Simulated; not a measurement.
Input

```
crystal:
  lattice:
    - [-2.2137426656, 6.6405999821, 3.1259825558]
    - [2.2137426656, -6.6405999821, 3.1259825558]
    - [2.2137426656, 6.6405999821, -3.1259825558]
  atoms:
    - { symbol: As, position: [0.3324505664, 0.000718596, 0.3317319703] }
    - { symbol: In, position: [0.5645207708, 0.7392722302, 0.8252485406] }
    - { symbol: As, position: [0.6689866257, 0.000718596, 0.6682680297] }
    - { symbol: In, position: [0.9140236896, 0.7392722302, 0.1747514594] }
    - { symbol: Sb, position: [-0.002051917, -0.002051917, 0.0] }
    - { symbol: In, position: [0.2720702644, 0.7720702644, 0.5] }
kpoints:
  mp_grid: { grid: [8, 8, 8] }
  band_path:
    path:
      - [[0.0, 0.0, 0.0], [0.5, -0.5, 0.5], [0.2777830320249, -0.2777830320249, 0.7222169679751]]
      - [[-0.2777830320249, 0.2777830320249, 0.2777830320249], [0.0, 0.0, 0.0], [0.3053985591223, 0.3053985591223, -0.3053985591223]]
      - [[0.6946014408777, -0.3053985591223, 0.3053985591223], [0.5, -0.5, 0.5]]
      - [[0.0, 0.0, 0.0], [-2.195627931452e-17, 0.5, 2.195627931452e-17], [0.25, 0.25, 0.25], [0.5, -2.195627931452e-17, -1.338321714618e-17], [0.0, 0.0, 0.0], [1.820029697313e-17, -1.820029697313e-17, 0.5], [0.25, 0.25, 0.25]]
    npoints: 10
hamiltonian:
  xc: pbe
scf:
  occupations: { method: fermi_dirac, width: 0.02 }
  n_extra_bands: 5
output:
  forces: true
  stress: true
  eigenvalues: true
  write_density: true
  write_potential: true
  elf: true
  volumetric_format: npy
```

Launched as:

```sh
dft run input.yaml --threads 4 --pin off --max-ram 6451MiB --backend cpu --events-out ev --progress --plain --runs-dir out
```

Below, planes, directions and counts refer to the conventional cell (a = 4.43 Å, b = 13.28 Å, c = 6.25 Å, α = 90.00°, β = 90.00°, γ = 90.00°).

Space group Imm2; started from the ordered alloy on zincblende lattice prototype, which need not be the ambient phase.

All numbers below come from DFT, PBE, plane waves, PAW.

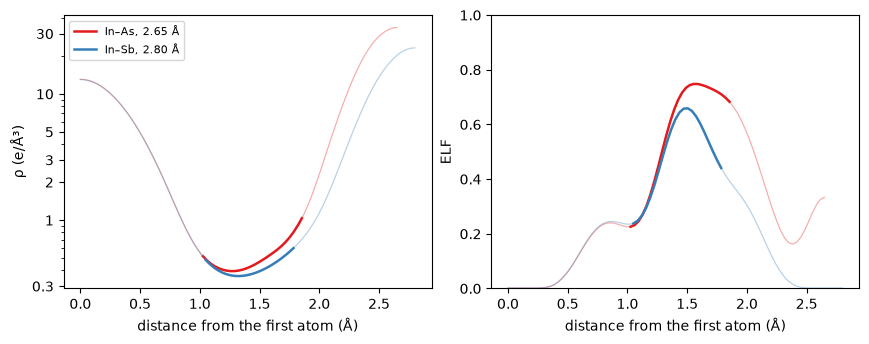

In3SbAs2. Valence electron density and ELF along straight lines between neighbouring atoms. Thin, pale parts lie inside the atomic spheres.

The density is the valence pseudo-density of a PAW calculation; it isn't the true density close to the nuclei.

### Compare the contacts.

In–As (2.65 Å): ρ is about 0.4 e/Å³ halfway; the ELF peaks at about 0.75 between the atoms.
In–Sb (2.80 Å): ρ at the midpoint is about 0.37 e/Å³; the ELF peaks at about 0.65 between the atoms.

Run time: the PBE band structure behind this (6 atoms in its input) took 30 s on 4 threads of Arm Neoverse V2, with a peak memory of 1.1 GiB. The host was shared with other jobs. The program was a development build.
